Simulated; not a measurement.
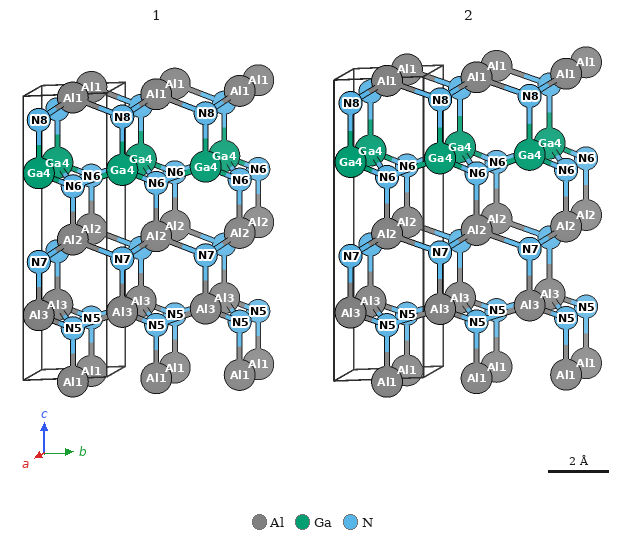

Two geometries of crystalline Al$_{3}$GaN$_{4}$ (a generated structure, set up in P3m1), drawn at one scale. One is the start of a relaxation, the other its converged end. The picture is a ball-and-stick view of the cell of the calculation, repeated 2 × 3 × 1 with one cell outlined, seen slightly off an axis.

All numbers below come from DFT, PBE, plane waves, PAW. (plane-wave cutoff 420 eV; k-point mesh 12 × 12 × 4; occupations fermi dirac; smearing width 0.02 eV; no spin polarisation; cell and atoms relaxed; force threshold 0.005 eV/Å)

Which geometry has the lower energy?

Answer. Structure 2 is the relaxed one. The largest move relative to the cell is that of N8, 0.076 Å along +c. By element the largest moves are N 0.076 Å, Al 0.053 Å, Ga 0.006 Å. The drawn cell changes as follows: a = b 2.937 → 3.151 Å (+7.3 %), c 9.591 → 10.162 Å (+6.0 %); the volume changes by +22.0 %. Some distances before and after: Ga4–N8 1.798 → 1.987 Å, Ga4–N6 1.798 → 1.941 Å, Al1–N5 1.798 → 1.912 Å. The space group stays P3m1 (No. 156). Over 8 accepted moves (10 points after the start) the energy falls by 308 meV per atom. Largest force component: 1.9 eV/Å at the start, 0.0017 eV/Å at the end. The pressure goes from 56.60 to 0.00 GPa. The SCF was repeated twice at an unchanged geometry on a basis and grid sized afresh for the cell, which shifted the energy by 15.7 meV per atom at most. Cost: 38 s on 4 threads of Arm Neoverse V1, with other jobs on the host, peak memory 0.47 GiB.
